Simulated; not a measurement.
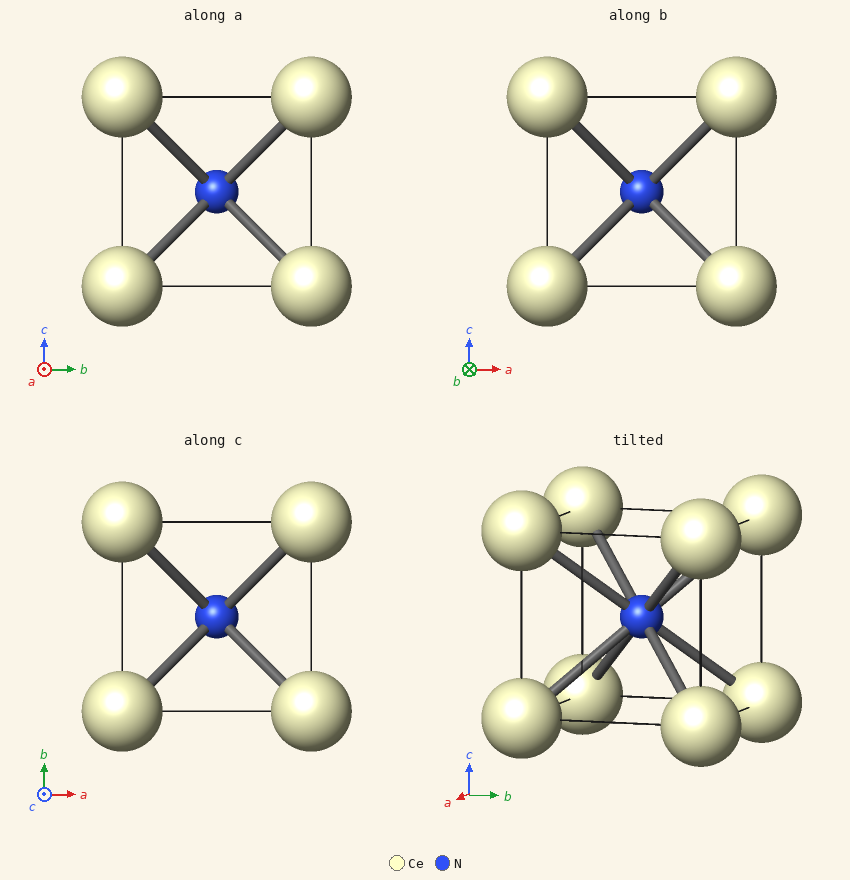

Crystal structure, ball-and-stick style, seen along the a axis, along the b axis, along the c axis and slightly off an axis. One conventional unit cell is outlined, and atoms on its boundary appear in each equivalent place.

Lattice parameters: a = 2.9840 Å, b = 2.9840 Å, c = 2.9840 Å, α = 90.000°, β = 90.000°, γ = 90.000°.

**Write down what is shown as a CIF in P1 with every atom of the cell.**

```cif
data_structure
_symmetry_space_group_name_H-M 'P 1'
_symmetry_Int_Tables_number 1
_cell_length_a 2.9840
_cell_length_b 2.9840
_cell_length_c 2.9840
_cell_angle_alpha 90.000
_cell_angle_beta 90.000
_cell_angle_gamma 90.000
_cell_volume 26.57
loop_
_atom_site_label
_atom_site_type_symbol
_atom_site_fract_x
_atom_site_fract_y
_atom_site_fract_z
_atom_site_occupancy
Ce1 Ce 0.0000 0.0000 0.0000 1
N1 N 0.5000 0.5000 0.5000 1
```

The structure was taken from a structure type filled with these elements by a generator (whether the compound takes this form wasn't checked). Earlier steps of the study may have refined or changed the cell and positions. An electronic-structure calculation with the program was run on it.

A run of the calculation behind this (2 atoms in its input, 2 SCF iterations) took 3.9 s (wall time) on 4 threads (processor not recorded). The program was a development build.
